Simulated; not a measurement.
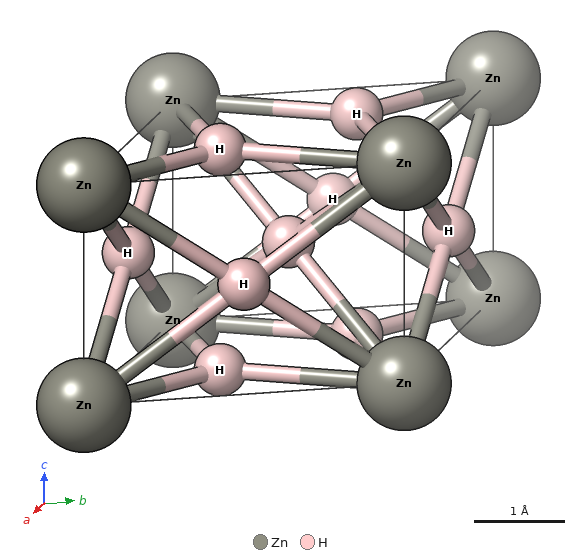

Starting structure of a crystal of ZnH₅ (a generated structure, set up in P6/mmm). Style: ball-and-stick. Shown: the cell of the calculation, slightly off an axis.

All numbers below come from DFT PBE, scalar-relativistic, plane waves, PAW.

Input
```yaml
crystal:
  lattice:
    - [3.7108582895, 0.0, 0.0]
    - [-1.8554291448, 3.2136975486, 0.0]
    - [0.0, 0.0, 2.5646360414]
  atoms:
    - { symbol: Zn, position: [0.0, 0.0, 0.0] }
    - { symbol: H, position: [0.5, 0.0, 0.5] }
    - { symbol: H, position: [0.5, 0.5, 0.5] }
    - { symbol: H, position: [0.0, 0.5, 0.5] }
    - { symbol: H, position: [0.3333333333, 0.6666666667, 0.0] }
    - { symbol: H, position: [0.6666666667, 0.3333333333, 0.0] }
basis:
  ecutwfc: 420
kpoints:
  mp_grid: { grid: [12, 12, 14] }
hamiltonian:
  xc: pbe
scf:
  occupations: { method: gaussian, width: 0.1 }
output:
  forces: true
  stress: true
  eigenvalues: true
  write_density: true
  write_potential: true
  elf: true
  volumetric_format: npy
relax:
  adjacent_minimum: "off"
  f_tol: 0.01
  max_steps: 80
  cell: { stress_tol: 0.05 }
```

Run as
```bash
dft run input.yaml --threads 1 --pin off --max-ram 2560MiB --backend cpu --events-out ev --progress --plain --runs-dir out
```

> What does the optimiser find from here?

No atom moves by more than 0.005 Å relative to the cell. The drawn cell changes as follows: a = b 3.711 → 3.759 Å (+1.3 %), c 2.565 → 2.512 Å (−2.1 %); the volume changes by +0.5 %. Among the contacts that change: Zn1–H5 2.142 → 2.170 Å, Zn1–H2 2.255 → 2.260 Å. The space group stays P6/mmm (No. 191). After 5 accepted moves (7 points after the start) the energy has fallen by 1.3 meV per atom. All forces vanish by symmetry, so only the cell relaxes. The pressure goes from 0.16 to 0.01 GPa. The line search rejected the trial step at point 2 of the run, counted from 0. The SCF was repeated once at an unchanged geometry on a basis and grid sized afresh for the cell, which shifted the energy by 0.1 meV per atom at most.

The structure at the end:

```
CELL_PARAMETERS angstrom
3.75890 0.00000 0.00000
-1.87945 3.25530 0.00000
0.00000 0.00000 2.51192
ATOMIC_POSITIONS crystal
Zn 0.00000 0.00000 0.00000
H 0.50000 0.00000 0.50000
H 0.50000 0.50000 0.50000
H 0.00000 0.50000 0.50000
H 0.33333 0.66667 0.00000
H 0.66667 0.33333 0.00000
```

After the run, drawn alike:

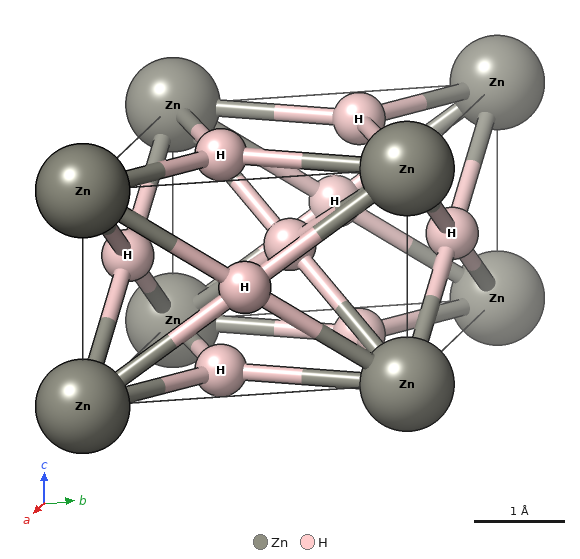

The PBE cell relaxation behind this (6 atoms in its input) needed 43 s (wall time) on one thread of Intel Xeon at 2.7 GHz, with a peak memory of 0.39 GiB. The host was shared, and the program was a development build.
